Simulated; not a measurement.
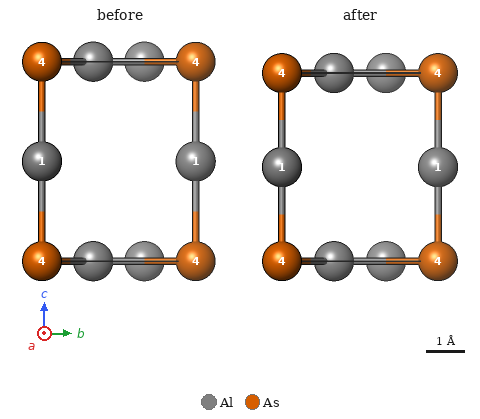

The structure of a crystal of Al₃As (a generated structure, set up in P6/mmm) before (left) and after (right) a relaxation, at one scale.

Style: ball-and-stick. Shown: the cell of the calculation, along the a axis.

All numbers below come from DFT PBE, scalar-relativistic, plane waves, PAW.

Input
```yaml
crystal:
  lattice:
    - [4.714068075, 0.0, 0.0]
    - [-2.3570340375, 4.0825027081, 0.0]
    - [0.0, 0.0, 5.2999602414]
  atoms:
    - { symbol: Al, position: [0.0, 0.0, 0.5] }
    - { symbol: Al, position: [0.3333333333, 0.6666666667, 0.0] }
    - { symbol: Al, position: [0.6666666667, 0.3333333333, 0.0] }
    - { symbol: As, position: [0.0, 0.0, 0.0] }
basis:
  ecutwfc: 420
kpoints:
  mp_grid: { grid: [12, 12, 10] }
hamiltonian:
  xc: pbe
scf:
  occupations: { method: gaussian, width: 0.1 }
output:
  forces: true
  stress: true
  eigenvalues: true
relax:
  adjacent_minimum: "off"
  f_tol: 0.01
  max_steps: 80
  cell: { stress_tol: 0.05 }
```

Command:
```bash
dft run input.yaml --threads 1 --pin off --max-ram 2560MiB --backend cpu --events-out ev --progress --plain --runs-dir out
```

What changed between the two?

Over 5 accepted moves (7 points after the start) the energy falls by 13.9 meV per atom. All forces vanish by symmetry, so only the cell relaxes. Pressure: −0.20 GPa at the start and 0.00 GPa at the end. The line search rejected the trial step at point 3 of the run, counted from 0. The SCF was repeated once at an unchanged geometry on a basis and grid sized afresh for the cell, which shifted the energy by less than 0.05 meV per atom at most. The atoms keep their places relative to the cell (all moves are under 0.005 Å). The drawn cell changes as follows: a = b 4.714 → 4.787 Å (+1.5 %), c 5.300 → 4.999 Å (−5.7 %); the volume changes by −2.8 %. Some distances before and after: Al1–As4 2.650 → 2.499 Å, Al2–As4 2.722 → 2.764 Å, Al2–Al3 2.722 → 2.764 Å. The space group stays P6/mmm (No. 191). Cost: 82 s on 1 thread of Arm Neoverse V2 (shared host), peak memory 0.46 GiB.
